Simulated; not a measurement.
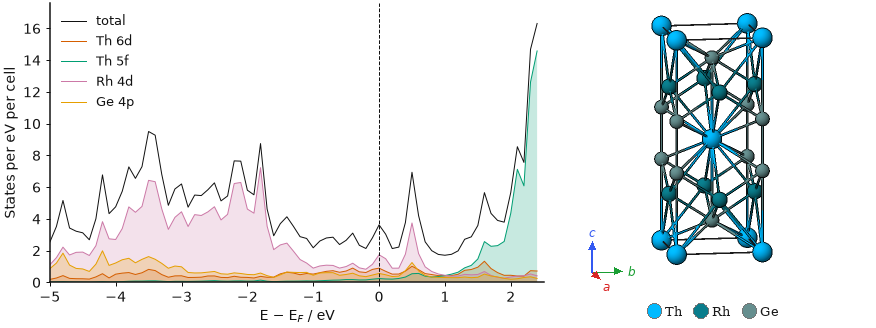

Density of states, beside the structure. Energies are counted from the Fermi level. The partial curves are projected on Löwdin-orthogonalised atomic shells.

System: ThGe₂Rh₂, space group I4/mmm (No. 139), 5 atoms in the cell, ThCr2Si2 type.

Space group I4/mmm (No. 139). a = 4.160 Å, b = 4.160 Å, c = 10.384 Å, α = 90.00°, β = 90.00°, γ = 90.00°
| atom | site | symmetry | x | y | z |
| --- | --- | --- | --- | --- | --- |
| Th | 2a | 4/mmm | 0.0000 | 0.0000 | 0.0000 |
| Rh | 4d | -4m2 | 0.0000 | 0.5000 | 0.2500 |
| Ge | 4e | 4mm | 0.0000 | 0.0000 | 0.3791 |

Method: DFT PBE+U by linear response, scalar-relativistic, plane waves, PAW, no spin polarisation, 8×8×8 k mesh, 420 eV cutoff.

What is the density of states at the Fermi level?

It is a metal. The density of states at the Fermi level is about 2.8 per eV and cell (mean within 0.25 eV), or 0.55 per atom.

What carries the states at the Fermi level?

By projected weight, the states within 0.3 eV of the Fermi level are Rh 4d (45 %), Th 6d (25 %) and Ge 4p (15 %).

Spin-orbit coupling is left out, which matters for Th.

Cost: the run behind this (5 atoms in its input) took 68 s of wall time on 8 threads of Arm Neoverse V1, with a peak memory of 1.6 GiB. Command: `dft run input.yaml --threads 8 --pin off --max-ram 12288MiB --backend cpu --events-out ev --progress --plain --runs-dir out`. The host was shared, and the program was a development build.
